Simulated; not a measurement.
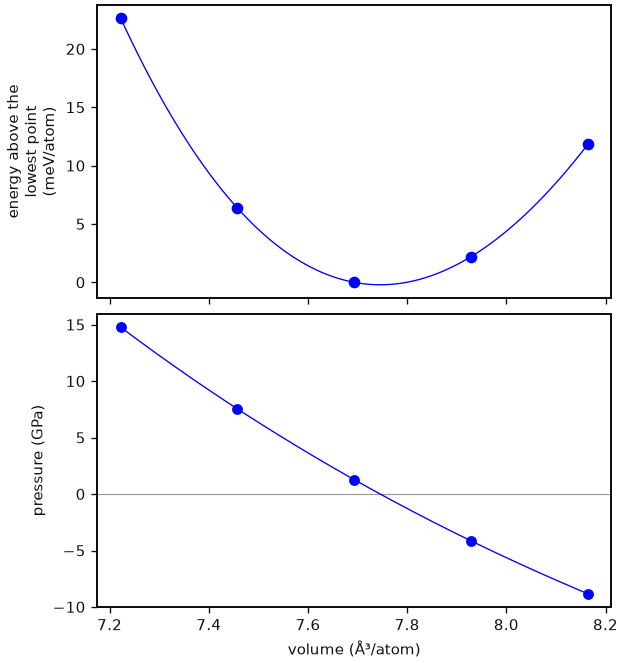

The picture above shows the energy above the lowest point and pressure against volume for CO, space group Fm-3m (No. 225) (one of a set of cubic test structures, which need not be the stable phase).

How it was computed, with a development build: equation of state of a cubic crystal from periodic Kohn-Sham density functional theory without spin, third-order Birch-Murnaghan fit to the free energies; pressure corrected for the finite basis. Level: r2SCAN.

- structure type: rock salt
- atoms in cell: 2
- space group number: 225
- lattice centring: face-centred primitive
- k mesh: 15×15×15
- occupation method: Fermi–Dirac
- occupation width: 0.1 eV
- wave cutoff: 1050 eV
- datasets: hand-made PAW
- density tolerance: 1e−09 eV
- bands: 9
- density cutoff ratio: 5
- search for lower states: default
- xc grid level: 2

What equilibrium volume and bulk modulus follow from the curve?

Answer. A third-order Birch–Murnaghan fit gives V0 = 7.75 Å³/atom, B0 = 185 GPa and B′ = 3.8.

What does the pressure do across the range?

Answer. It falls from 14.8 GPa at volume 7.2223 Å³/atom to −8.8 GPa at 8.1643 Å³/atom, and changes sign near 7.75 Å³/atom.

Keep in mind: cubic model structure, not the ambient form.
